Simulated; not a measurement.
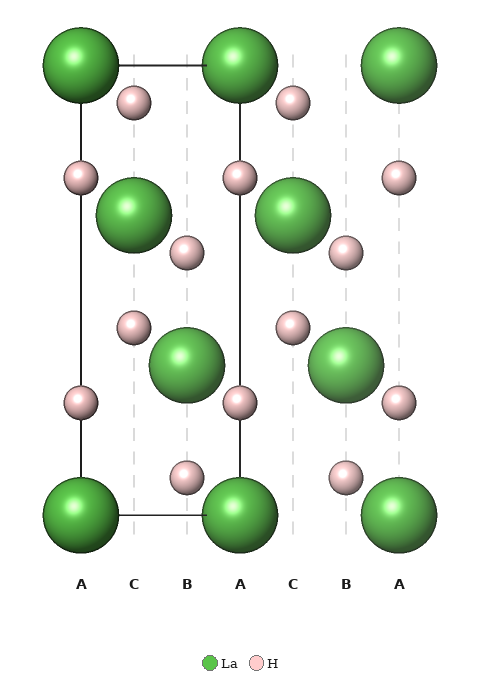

Projection along an edge of the hexagonal mesh, stacking direction [111] upwards. The dashed lines mark the three columns A (0, 0), B (1/3, 2/3) and C (2/3, 1/3). The box is the hexagonal cell of the face-centred cubic lattice. The sequence starts with the first layer at or above the cell's origin.

LaH2: the geometry relaxed with DFT PBEsol, scalar-relativistic, plane waves, PAW.

Give the sequence of layers in one repeat, with element and column.

Answer. La(A) – H(B) – H(A) – La(B) – H(C) – H(B) – La(C) – H(A) – H(C) (nine layers in 9.69 Å).

Heights of the layers:

```json
{"layer": "1", "atoms (column)": "La(A)", "height (Å)": "0.00", "to next (Å)": "0.81"}
{"layer": "2", "atoms (column)": "H(B)", "height (Å)": "0.81", "to next (Å)": "1.62"}
{"layer": "3", "atoms (column)": "H(A)", "height (Å)": "2.42", "to next (Å)": "0.81"}
{"layer": "4", "atoms (column)": "La(B)", "height (Å)": "3.23", "to next (Å)": "0.81"}
{"layer": "5", "atoms (column)": "H(C)", "height (Å)": "4.04", "to next (Å)": "1.61"}
{"layer": "6", "atoms (column)": "H(B)", "height (Å)": "5.65", "to next (Å)": "0.81"}
{"layer": "7", "atoms (column)": "La(C)", "height (Å)": "6.46", "to next (Å)": "0.81"}
{"layer": "8", "atoms (column)": "H(A)", "height (Å)": "7.27", "to next (Å)": "1.62"}
{"layer": "9", "atoms (column)": "H(C)", "height (Å)": "8.88", "to next (Å)": "0.81"}
```

The PBEsol elastic-constant run behind this (3 atoms in its input) took 19 s of wall time on 4 threads (processor not recorded). The program was a development build.
